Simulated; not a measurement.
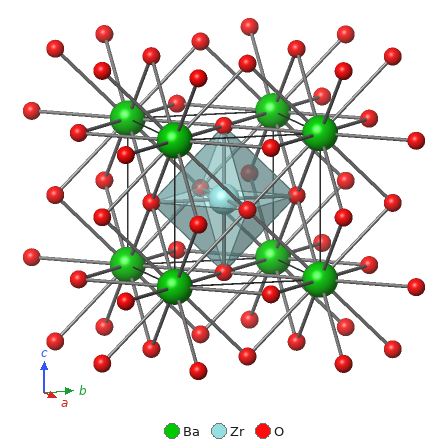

System: BaZrO₃, space group P4/mmm (No. 123) (cell built by us, not taken from a database). The picture shows the cell.

Starting cell:
```yaml
crystal:
  lattice:
    - [4.28946, 0.00000, 0.00000]
    - [0.00000, 4.28946, 0.00000]
    - [0.00000, 0.00000, 4.16205]
  atoms:
    - { symbol: Ba, position: [0.00000, 0.00000, 0.00000] }
    - { symbol: Zr, position: [0.50000, 0.50000, 0.50000] }
    - { symbol: O, position: [0.50000, 0.50000, 0.00000] }
    - { symbol: O, position: [0.50000, 0.00000, 0.50000] }
    - { symbol: O, position: [0.00000, 0.50000, 0.50000] }
```

Calculation: Born effective charges by linear response at the zone centre, in units of the proton charge, Cartesian axes of the given cell; DFT, r2SCAN, plane waves, PAW. Level: r2SCAN, no spin polarisation.

periodic directions 3; potentials PAW; wave cutoff 500 eV; k mesh 6×6×6.

Predict the mean Born effective charge of each atom. The cases: Ba; Zr; O 1; O 2; O 3.

The largest in size is that of Zr, 6.01 e, and the charges add up to 0.00 e. O 1 is the most anisotropic: its diagonal components run from −4.97 to −1.93 e.

```json
{"atom": "Ba", "mean Born effective charge (e)": "2.69", "Born charge xx (e)": "2.691", "Born charge zz (e)": "2.703"}
{"atom": "Zr", "mean Born effective charge (e)": "6.01", "Born charge xx (e)": "5.897", "Born charge zz (e)": "6.245"}
{"atom": "O 1", "mean Born effective charge (e)": "-2.94", "Born charge xx (e)": "-1.929", "Born charge zz (e)": "-4.972"}
{"atom": "O 2", "mean Born effective charge (e)": "-2.88", "Born charge xx (e)": "-2.029", "Born charge zz (e)": "-1.988"}
{"atom": "O 3", "mean Born effective charge (e)": "-2.88", "Born charge xx (e)": "-4.630", "Born charge zz (e)": "-1.988"}
```

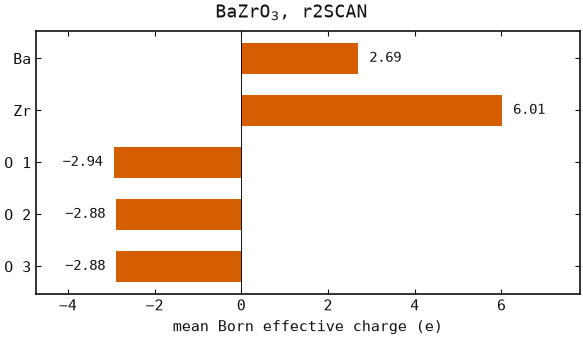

Caveats: empty bands loosely converged; reference bands not vouched for.

Run time: the run behind this (5 atoms in its input) took 25 s on one NVIDIA H100 GPU, with 2 threads of AMD EPYC 7R13 (Zen 3). The host was shared, so the time is rough. The program was a development build.
